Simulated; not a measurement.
## What a change does: band-structure calculation on Li$_{3}$Sb

System: Li$_{3}$Sb (I4/mmm, 4 atoms in the cell).
Method of run 1: DFT, r2SCAN, plane waves, PAW, no spin polarisation.

The structure was built on a prototype by a generator. The geometry comes from this level: r2SCAN (a point of a series of strains). Text and figures count atoms from 1; the logs count them from 0 in places.

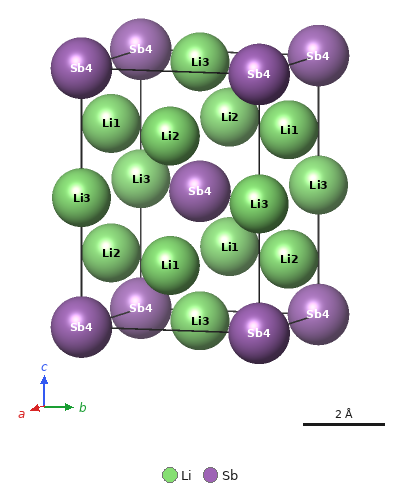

The structure as given in the input (spheres-only view of the cell 2 times as large as that of the calculation, set on its symmetry axes, seen slightly off an axis; atoms are numbered from 1 in the order of the input).

## Input file, run 1
```yaml
crystal:
  lattice:
    - [0.0, 3.2994847921, 3.2436989982]
    - [3.2994847921, 0.0, 3.2436989982]
    - [3.2994847921, 3.2994847921, 0.0]
  atoms:
    - { symbol: Li, position: [0.25, 0.25, 0.25] }
    - { symbol: Li, position: [0.75, 0.75, 0.75] }
    - { symbol: Li, position: [0.5, 0.5, 0.5] }
    - { symbol: Sb, position: [0.0, 0.0, 0.0] }
kpoints:
  mp_grid: { grid: [8, 8, 8] }
  band_path:
    path:
      - [0.0, 0.0, 0.0]
      - [0.5, 0.0, 0.5]
      - [0.625, 0.25, 0.625]
      - [0.375, 0.375, 0.75]
      - [0.5, 0.5, 0.5]
      - [0.5, 0.25, 0.75]
      - [0.075, 0.075, 0.15]
    npoints: 1
hamiltonian:
  xc: r2scan
scf:
  occupations: { method: fixed }
  n_extra_bands: 5
output:
  forces: true
  stress: true
  eigenvalues: true
```

Hardware: 4 threads of an Arm (aarch64) CPU, shared host.

## Output, shortened to warnings, some set-up lines, iterations and results (run 1)
```
Basis set: ecut = 500 eV, 1819 PW (Γ), exchange–correlation on 144×144×144 points (64 copies of the dense FFT grid, shifted against one another)
Symmetry: 16 space group operations
k-points: 59 of 512
Initial density: superposition of atomic densities (neutral atoms: chi_scale 0, normalization atom), corrected by the library's trained network
[...]
SCF iter   1: F=—  HF=-7117.383369 eV  |F-HF|=—  |Δ(HF+E_count)|=         —  Δρ=3.22e-3  dr2=2.31e-3  dr2_τ=3.65e-3  ethr=1.77e-3  ⟨swp⟩=5.0  Hψ=4311  notcnv=0  defer=154
SCF iter   2: F=—  HF=-7117.451123 eV  |F-HF|=—  |Δ(HF+E_count)|=   6.78e-2  Δρ=1.53e-3  dr2=1.28e-3  dr2_τ=2.73e-5  ethr=9.64e-6  ⟨swp⟩=3.1  Hψ=2461  notcnv=0  defer=177
SCF iter   3: F=—  HF=-7117.452444 eV  |F-HF|=—  |Δ(HF+E_count)|=   1.32e-3  Δρ=5.21e-4  dr2=8.57e-5  dr2_τ=1.02e-5  ethr=5.34e-6  ⟨swp⟩=2.0  Hψ=1302  notcnv=0  defer=176
SCF iter   4: F=—  HF=-7117.452529 eV  |F-HF|=—  |Δ(HF+E_count)|=   8.49e-5  Δρ=1.06e-4  dr2=3.70e-6  dr2_τ=1.08e-7  ethr=3.57e-7  ⟨swp⟩=2.2  Hψ=1411  notcnv=0  defer=177
SCF iter   5: F=—  HF=-7117.452530 eV  |F-HF|=—  |Δ(HF+E_count)|=   1.90e-6  Δρ=2.74e-5  dr2=1.46e-6  dr2_τ=8.86e-9  ethr=1.54e-8  ⟨swp⟩=2.0  Hψ=1475  notcnv=0  defer=177
SCF iter   6: F=-7117.452530 eV  HF=-7117.452530 eV  |F-HF|=3.78e-8  |Δ(HF+E_count)|=   9.67e-9  Δρ=6.94e-6  dr2=4.93e-8  dr2_τ=9.55e-10  ethr=4.17e-10  ⟨swp⟩=9.4  Hψ=5661  …
SCF 1 converged in 6 iterations: F = -7117.452530 eV  dr2 = 4.93e-8
NSCF: frozen V_eff on 7 k-points
SCF converged after 6 iterations
Free energy (F): -7117.452530 eV
Harris-Foulkes:  -7117.452530 eV  (|F-HF|=3.78e-8)
Internal energy: -7117.452530 eV  (E = F + TS)
E sigma→0 (E₀):  -7117.452530 eV
Fermi energy:    5.389212 eV
--- Per-component energies (eV) ---
  E_band       = -472.831785
  E_kinetic    = 273.706324
  E_local      = -2166.838734  (includes V_loc(G=0)·N_el)
  E_nonlocal   = 264.515458
  E_hartree    = 926.645280
  E_xc         = -159.433962
  E_vxc        = -148.376090  (∫ρ·V_xc dr)
  E_paw        = -4669.582348  (= ΣΔE_a)
  E_vpaw       = -558.684424  (= ΣTr[D̂ρ^β])
  E_aug_tail   = -0.000294  (compensation charges beyond the density's cutoff)
  E_vtau       = 9.552950  (kinetic-family band-sum trace: ∫τ·v_τ [+ j·A + Jᵃ·Aᵃ] dr)
  E_ewald      = -1586.970291
  E_core_change = 0.506037  (= ΣΔE_core)
  E_smearing   = -0.000000  (= −TS)
  E_closure    = 0.000000  (closes the sum)
  Σ components = -7117.452530   (vs F -7117.452530, Δ=0.00e0)
--- Forces (eV/Å), atoms counted from 1 ---
  atom   1  Li     0.00000000    -0.00000000     0.00000000
  atom   2  Li     0.00000000    -0.00000000     0.00000000
  atom   3  Li     0.00000000    -0.00000000    -0.00000000
  atom   4  Sb     0.00000000     0.00000000     0.00000000
  max |Σ_I F_I| component: 8.67e-18 eV/Å
--- Stress (GPa, compression-positive) ---
       -0.381838       0.000000       0.000000
        0.000000      -0.381838       0.000000
        0.000000       0.000000      -0.003763
  P = ⅓ Tr σ = -0.2558 GPa (-2.558 kbar)
```

The input of run 2 differs as follows (lines with − go, lines with + come):
```diff
-  xc: r2scan
+  xc: pbe
-  occupations: { method: fixed }
+  occupations: { method: fermi_dirac, width: 0.02 }
```

Predict how the results change.

The total energies belong to different methods, so their difference says nothing on which is more stable or more accurate. The gap on the mesh goes from 1.04 to 0.65 eV. The functional changes from r2SCAN to PBE. The SCF takes 7 iterations against 6. The default cutoff goes from 500 to 420 eV with the change. The plane waves at Γ go from 1819 to 1395.

## Output, shortened to warnings, some set-up lines, iterations and results (run 2)
```
Basis set: ecut = 420 eV, 1395 PW (Γ), exchange–correlation on 64×64×64 points (8 copies of the dense FFT grid, shifted against one another)
Symmetry: 16 space group operations
k-points: 59 of 512
Initial density: superposition of atomic densities (neutral atoms: chi_scale 0, normalization atom), corrected by the library's trained network
[...]
SCF iter   1: F=—  HF=-7101.125696 eV  |F-HF|=—  |Δ(HF+E_count)|=         —  Δρ=2.51e-3  dr2=1.02e-2  ethr=1.77e-3  ⟨swp⟩=6.3  Hψ=5147  notcnv=0
SCF iter   2: F=—  HF=-7101.121228 eV  |F-HF|=—  |Δ(HF+E_count)|=   4.47e-3  Δρ=8.29e-4  dr2=7.06e-4  ethr=4.24e-5  ⟨swp⟩=2.3  Hψ=1912  notcnv=0  defer=57
SCF iter   3: F=—  HF=-7101.121218 eV  |F-HF|=—  |Δ(HF+E_count)|=   9.57e-6  Δρ=2.49e-4  dr2=4.49e-5  ethr=2.94e-6  ⟨swp⟩=2.0  Hψ=1234  notcnv=0  defer=57
SCF iter   4: F=—  HF=-7101.121262 eV  |F-HF|=—  |Δ(HF+E_count)|=   4.37e-5  Δρ=2.41e-4  dr2=7.22e-5  ethr=1.87e-7  ⟨swp⟩=2.6  Hψ=1520  notcnv=0  defer=57
SCF iter   5: F=—  HF=-7101.121233 eV  |F-HF|=—  |Δ(HF+E_count)|=   2.95e-5  Δρ=6.89e-5  dr2=7.35e-6  ethr=1.87e-7  ⟨swp⟩=2.0  Hψ=1473  notcnv=0  defer=57
SCF iter   6: F=—  HF=-7101.121229 eV  |F-HF|=—  |Δ(HF+E_count)|=   3.21e-6  Δρ=1.32e-5  dr2=2.68e-7  ethr=3.06e-8  ⟨swp⟩=2.1  Hψ=1450  notcnv=0  defer=57
SCF iter   7: F=-7101.121229 eV  HF=-7101.121229 eV  |F-HF|=1.71e-9  |Δ(HF+E_count)|=   1.24e-7  Δρ=1.01e-6  dr2=1.66e-9  ethr=4.17e-10  ⟨swp⟩=8.9  Hψ=4213  notcnv=0
SCF 1 converged in 7 iterations: F = -7101.121229 eV  dr2 = 1.66e-9
NSCF: frozen V_eff on 7 k-points
SCF converged after 7 iterations
Free energy (F): -7101.121229 eV
Harris-Foulkes:  -7101.121229 eV  (|F-HF|=1.71e-9)
Internal energy: -7101.121229 eV  (E = F + TS)
E sigma→0 (E₀):  -7101.121229 eV
Fermi energy:    5.848482 eV
--- Per-component energies (eV) ---
  E_band       = -453.981600
  E_kinetic    = 274.062360
  E_local      = -2163.867660  (includes V_loc(G=0)·N_el)
  E_nonlocal   = 263.873888
  E_hartree    = 923.609751
  E_xc         = -171.331878
  E_vxc        = -138.831577  (∫ρ·V_xc dr)
  E_paw        = -4640.497438  (= ΣΔE_a)
  E_vpaw       = -536.440190  (= ΣTr[D̂ρ^β])
  E_aug_tail   = 0.000039  (compensation charges beyond the density's cutoff)
  E_ewald      = -1586.970291
  E_smearing   = -0.000000  (= −TS)
  E_closure    = -0.000000  (closes the sum)
  Σ components = -7101.121229   (vs F -7101.121229, Δ=0.00e0)
--- Forces (eV/Å), atoms counted from 1 ---
  atom   1  Li     0.00000000     0.00000000     0.00000000
  atom   2  Li    -0.00000000     0.00000000     0.00000000
  atom   3  Li     0.00000000     0.00000000     0.00000000
  atom   4  Sb     0.00000000    -0.00000000     0.00000000
  max |Σ_I F_I| component: 5.20e-18 eV/Å
--- Stress (GPa, compression-positive) ---
       -0.277569       0.000000       0.000000
        0.000000      -0.277569       0.000000
        0.000000       0.000000       0.059827
  P = ⅓ Tr σ = -0.1651 GPa (-1.651 kbar)
```

## The two runs side by side

```tsv
quantity	run 1	run 2
outcome	converged	converged
free energy per atom (eV)	−1779.3631	−1775.2803
gap on the mesh (eV)	1.04	0.65
pressure (GPa)	−0.26	−0.17
largest force (eV/Å)	0.000	0.000
SCF iterations	6	7
irreducible k-points	59	59
plane waves at Γ	1819	1395
wall time (shared host)	3.6 s	1.5 s
```
